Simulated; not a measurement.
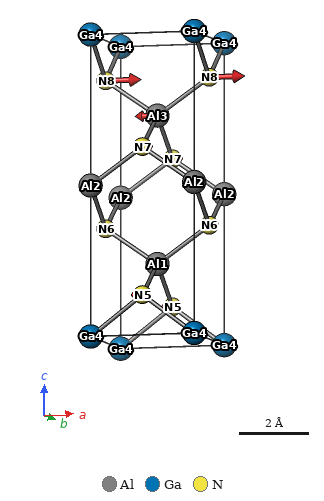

One vibrational mode of crystalline Al3GaN4 (a generated structure) at the zone centre. The red arrows give the relative displacements of the atoms. The picture is a ball-and-stick view of the cell of the calculation, seen from a free direction.

These are results of an electronic-structure code, DFT PBE, scalar-relativistic, plane waves, PAW, not measurements.

The input:
```yaml
crystal:
  lattice:
    - [3.1418866296, 0.0, 0.0]
    - [0.0, 3.1418866296, 0.0]
    - [0.0, 0.0, 8.8608048424]
  atoms:
    - { symbol: Al, position: [0.5, 0.5, 0.2541765031] }
    - { symbol: Al, position: [0.0, 0.0, 0.5] }
    - { symbol: Al, position: [0.5, 0.5, 0.7458234969] }
    - { symbol: Ga, position: [0.0, 0.0, 0.0] }
    - { symbol: "N", position: [0.5, 0.0, 0.1327975418] }
    - { symbol: "N", position: [0.0, 0.5, 0.3769733358] }
    - { symbol: "N", position: [0.5, 0.0, 0.6230266642] }
    - { symbol: "N", position: [0.0, 0.5, 0.8672024582] }
basis:
  ecutwfc: 420
kpoints:
  mp_grid: { grid: [8, 8, 4] }
hamiltonian:
  xc: pbe
scf:
  occupations: { method: fixed }
output:
  eigenvalues: true
phonons:
  method: dfpt
  dielectric: true
  rigid_motions: translations
  eigenvectors: true
  qmesh: [2, 2, 1]
  temperatures: { t_max: 1000, t_step: 100 }
  qpath:
    path:
      - [[0.0, 0.0, 0.0], [0.0, 0.5, 0.0], [0.5, 0.5, 0.0], [0.0, 0.0, 0.0], [0.0, 0.0, 0.5], [0.0, 0.5, 0.5], [0.5, 0.5, 0.5], [0.0, 0.0, 0.5]]
      - [[0.0, 0.5, 0.0], [0.0, 0.5, 0.5]]
      - [[0.5, 0.5, 0.0], [0.5, 0.5, 0.5]]
    npoints: 8
```

Command:
```bash
dft run input.yaml --threads 4 --pin off --max-ram 8192MiB --backend cpu --events-out ev --progress --plain --runs-dir out
```

Frequencies are those without the non-analytic (LO–TO) term.

> Describe the mode and give its frequency.

This is the E mode (doubly degenerate; one member of the set is drawn) at 649 cm⁻¹, optical level 11 of 14, counted from below, infrared- and Raman-active by symmetry. The Ga atoms stay at rest; it stretches short Al–N bonds (1.90 Å); the kinetic energy is shared as N 71 %, Al 29 %. Its infrared intensity is 27 (D/Å)²/amu for the set.

Timing: the PBE phonon run behind this took 1.9 min of wall time on 4 threads of AMD EPYC 9R45 (Zen 5), with a peak memory of 1.7 GiB. The host was shared with other jobs. The program was a development build.
